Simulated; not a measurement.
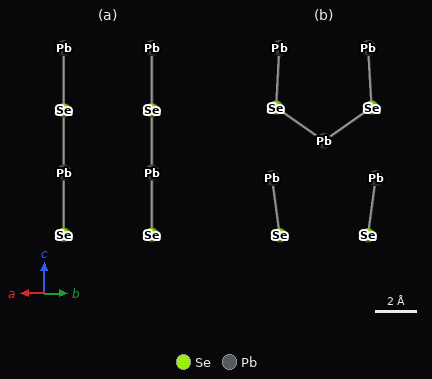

Left: perfect PbSe. Right: the same region with one point defect, after relaxing the atoms in a supercell of 64 sites. A ball-and-stick model of the atoms within 5.4 Å of one point, in a slice 4.2 Å thick across the line of sight, seen along [110].

The calculation used an electronic-structure code, DFT, PBEsol, PAW, plane waves. Settings: plane-wave cutoff 420 eV; k-point mesh 1 × 1 × 1; mesh shifted by (0.25, 0.25, 0.25); no spin polarisation. Fermi-Dirac smearing of 0.01 eV. A uniform background neutralises the charged cell. The axes drawn are those of the host's conventional cell.

Which defect is it?

An extra lead atom is put between the host's atoms (an interstitial).

The charge state of the cell is +2.

How does the lattice respond?

The Pb atom starts at a place that has, in the undisturbed host, about 4 Se at 2.64 to 2.65 Å, 4 Pb at 2.64 to 2.65 Å around it and ends with 4 Se at 2.85 to 2.88 Å, 4 Pb at 3.12 to 3.13 Å. Of the host's atoms, a lead atom moves furthest from its site, by 0.50 Å.

Limits of the set-up: the cell is charged, on a uniform background, and energies carry no finite-size correction.

The PBEsol relaxation behind this (65 atoms in its input) took 5.5 s (wall time) on one NVIDIA GB200 GPU, with 8 threads of Arm Neoverse V2. Command: `dft run in.yaml --threads 8 --pin off --max-ram 118750MiB --runs-dir r --events-out ev --progress --plain --backend cuda --devices 0, --max-vram 170GiB`. The machine was shared with other jobs. The program was a development build.
